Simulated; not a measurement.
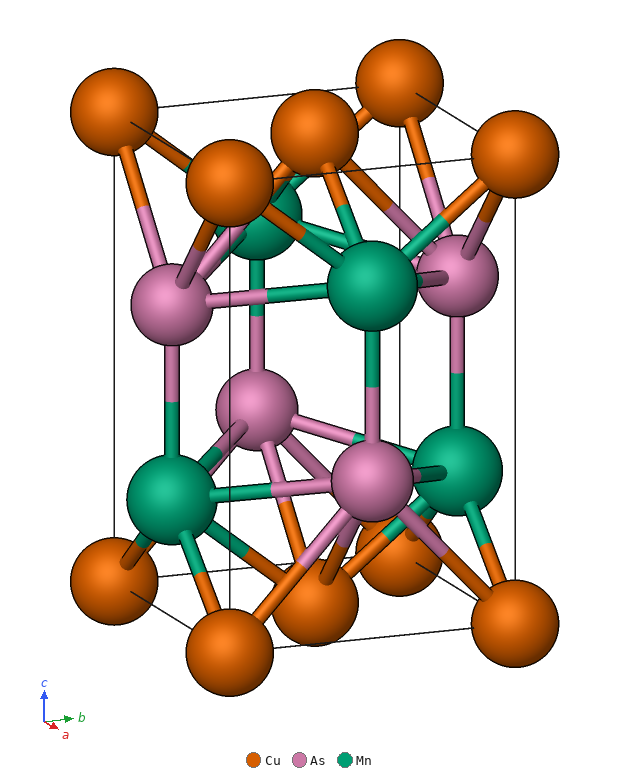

A ball-and-stick rendering, viewed slightly off an axis. The lines enclose the simulation cell; boundary atoms appear with their images.

```
CELL_PARAMETERS angstrom
3.90888 0.00000 0.00000
0.00000 3.90888 0.00000
0.00000 0.00000 6.15591
ATOMIC_POSITIONS crystal
Cu 0.00000 0.00000 0.00000
Cu 0.50000 0.50000 0.00000
As 0.50000 0.00000 0.66500
As 0.00000 0.50000 0.33500
Mn 0.50000 0.00000 0.25000
Mn 0.00000 0.50000 0.75000
```

Method used: DFT, PAW plane waves, PBE. It ran with wavefunction cutoff 420 eV, the zone sampled with 5×5×3 points, Fermi-Dirac smearing of 0.086 eV, spinor wavefunctions. The state is ferromagnetic.

Question: What charge does Bader's analysis assign to each element?

Answer: Mn +0.62 e; Cu -0.13 e; As -0.48 e.

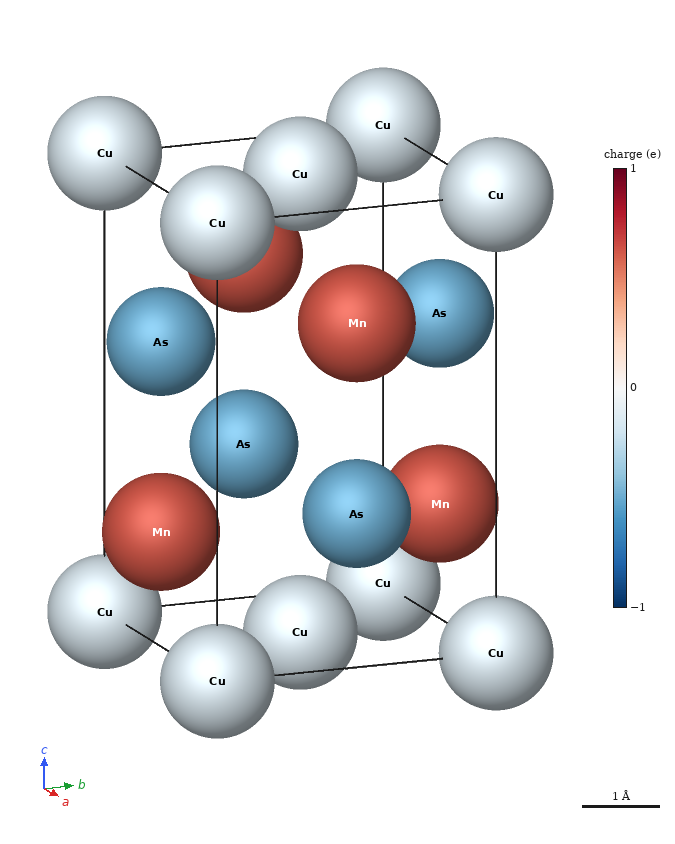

The atoms coloured by those charges.

The picture shows a generated cell, made by putting these elements into a known structure type (the compound may or may not exist in this form); the geometry isn't optimised. The program was used for an electronic-structure calculation on it.

At this level of theory the cell isn't at rest (force components up to 1.4 eV/Å), so its distances can differ from those at equilibrium, the more so the softer the solid, and its magnetic state may change on relaxation.

Time and hardware: the run behind this (6 atoms in its input) took 79 s (wall time) on 2 threads (processor not recorded). The program was a development build.
